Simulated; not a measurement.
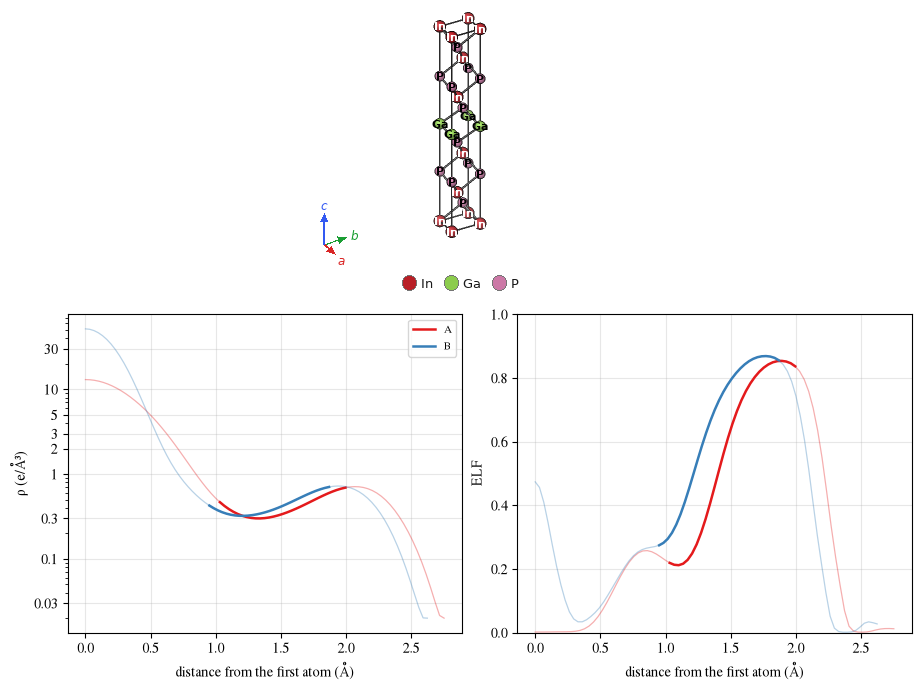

*In₅GaP₆. Valence electron density and ELF along straight lines between neighbouring atoms. Thin, pale parts lie inside the atomic spheres. The structure is drawn too.*

Space group P-3m1; a structure generated by program, which may or may not match a known phase.

The calculation used an electronic-structure code, DFT PBE, scalar-relativistic, plane waves, PAW.

The density is the valence pseudo-density of a PAW calculation; it isn't the true density close to the nuclei.

**Which curve belongs to which contact (Ga–P and In–P)? The first atom named is at distance zero.**

Curve A: In–P (2.75 Å): the density is about 0.3 e/Å³ at the midpoint; the ELF peaks at about 0.85 in the valence shell of P, 0.9 Å from its nucleus, and drops to about 0.20 between the two atoms. Curve B: Ga–P (2.62 Å): ρ at the midpoint is about 0.33 e/Å³; the ELF peaks at about 0.85 in the valence shell of P, 0.9 Å from its nucleus, and is about 0.65 at the midpoint.

The PBE cell relaxation behind this (12 atoms in its input) took 1.9 min of wall time on one thread of Intel Xeon 6975P-C (Granite Rapids), with a peak memory of 0.8 GiB. The host was shared, so the time is rough. The program was a development build.
